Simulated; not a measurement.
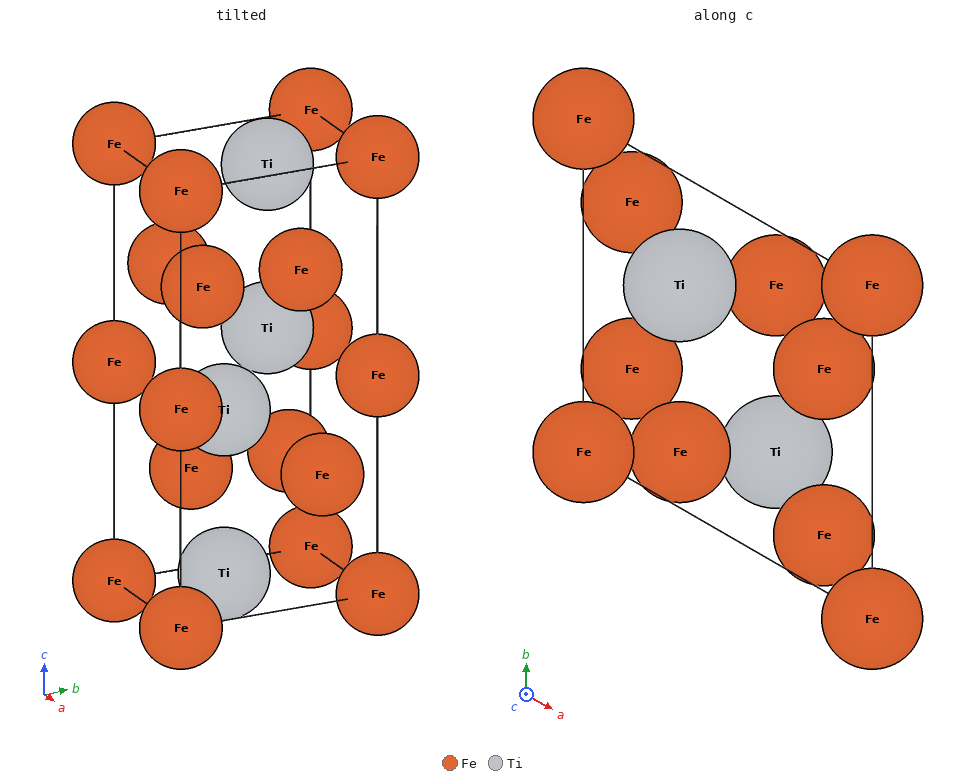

View slightly off an axis and along the c axis, drawn as a spheres-only model. The frame is the conventional unit cell; atoms at its boundary are shown with their periodic copies. Cell: a = 4.86 Å, b = 4.86 Å, c = 7.88 Å, α = 90.00°, β = 90.00°, γ = 120.00°.

The structure is a generated cell, made by putting these elements into a known structure type (the compound may or may not exist in this form); no relaxation was done. An electronic-structure calculation with the program was run on it.

Describe the crystal.

It has the composition TiFe2. It belongs to space group P6_3/mmc (No. 194) and has a primitive hexagonal lattice. It has 12 atoms to the cell (4 Ti, 8 Fe). Every Fe atom has six Fe and six Ti (about 2.4 Å to Fe, 2.8 Å to Ti) as neighbours. The Ti atoms are each bonded to twelve Fe and four Ti (about 2.8 Å to Fe, 3.0 Å to Ti).

All computed values are from DFT, PAW plane waves, PBE. Settings: a basis cut at 420 eV, k-points about 0.27 Å⁻¹ apart, Fermi-Dirac smearing of 0.1 eV, collinear spins.

Which atoms carry magnetic moments in this run, and how do they order?

The state reached is ferrimagnetic. Sizes: Ti 0.6 μB and Fe 1.8 to 1.9 μB; net moment 11.1 μB in the run's cell of 12 atoms.

Does it come out as a metal, or with a gap?

A metal: bands cross the Fermi level.

What charge does Bader's analysis assign to each element?

Ti +1.22 e; Fe -0.61 e.

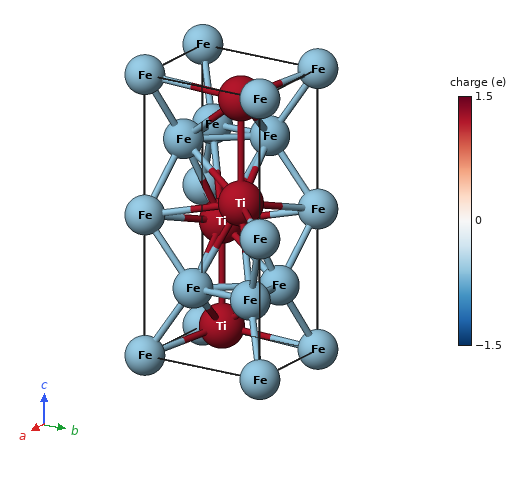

The atoms coloured by those charges. The run's cell of 12 atoms is drawn, so axes and origin can differ from the first picture.

Can this geometry be taken as optimised?

No. The largest force is 0.39 eV/Å, on Fe. The pressure is -7.2 GPa, so the cell would contract.

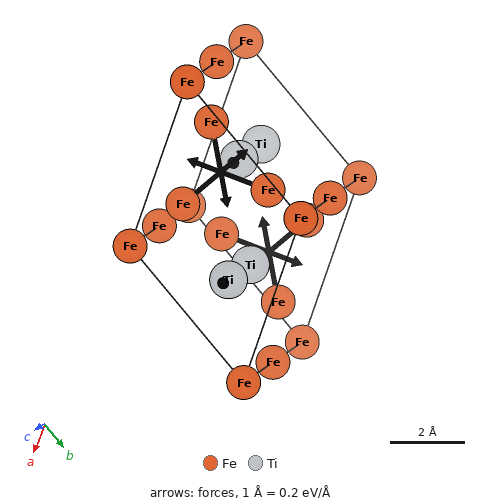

The forces as arrows. The run's cell of 12 atoms is drawn, so axes and origin can differ from the first picture.

Timing: the run behind this (12 atoms in its input) took 5.5 min (wall time) on 2 threads (processor not recorded). The program was a development build.
